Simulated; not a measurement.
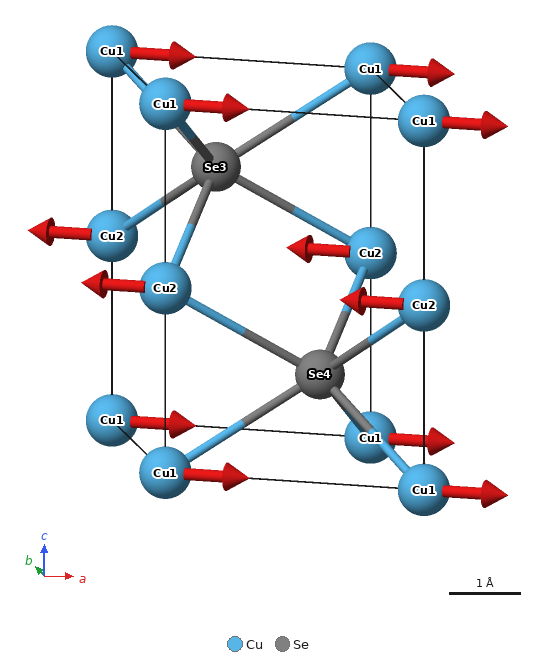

The lowest optical mode of solid CuSe (a generated structure), space group P6₃/mmc (No. 194), at the zone centre. The red arrows give the relative displacements of the atoms. Style: ball-and-stick. Shown: the cell of the calculation, slightly off an axis.

Level of theory: DFT PBE, scalar-relativistic, plane waves, PAW.

Input file:
```yaml
crystal:
  lattice:
    - [3.8670036139, 0.0, 0.0]
    - [-1.933501807, 3.3489233662, 0.0]
    - [0.0, 0.0, 5.3289039834]
  atoms:
    - { symbol: Cu, position: [0.0, 0.0, 0.0] }
    - { symbol: Cu, position: [0.0, 0.0, 0.5] }
    - { symbol: Se, position: [0.3333333333, 0.6666666667, 0.75] }
    - { symbol: Se, position: [0.6666666667, 0.3333333333, 0.25] }
basis:
  ecutwfc: 420
kpoints:
  mp_grid: { grid: [12, 12, 10] }
hamiltonian:
  xc: pbe
scf:
  occupations: { method: fermi_dirac, width: 0.15 }
output:
  eigenvalues: true
phonons:
  method: dfpt
  eigenvectors: true
  qmesh: [2, 2, 1]
  temperatures: { t_max: 1000, t_step: 100 }
  qpath:
    path:
      - [[0.0, 0.0, 0.0], [0.5, 0.0, 0.0], [0.33333333, 0.33333333, 0.0], [0.0, 0.0, 0.0], [0.0, 0.0, 0.5], [0.5, 0.0, 0.5], [0.33333333, 0.33333333, 0.5], [0.0, 0.0, 0.5]]
      - [[0.5, 0.0, 0.5], [0.5, 0.0, 0.0]]
      - [[0.33333333, 0.33333333, 0.5], [0.33333333, 0.33333333, 0.0]]
    npoints: 8
```

Launched with:
```bash
dft run input.yaml --threads 1 --pin off --max-ram 3072MiB --backend cpu --events-out ev --progress --plain --runs-dir out
```

The frequencies depend somewhat on the k-mesh and the smearing.

> Is the structure stable against all modes at this point?

Yes: this softest mode has a real frequency, and so have all others here. That speaks for this wave vector alone: the rest of the zone isn't judged here. This is the E₂u mode (doubly degenerate; one member of the set is drawn) at 9.9 meV, the lowest optical level, silent by symmetry (neither infrared- nor Raman-active). The Se atoms stay at rest; atoms of one kind move against one another, with no net shift of their sublattice.

Timing: the PBE phonon run behind this took 40 min (wall time) on one thread of Arm Neoverse V1, with a peak memory of 2.1 GiB. The host was shared, so the time is rough. The program was a development build.
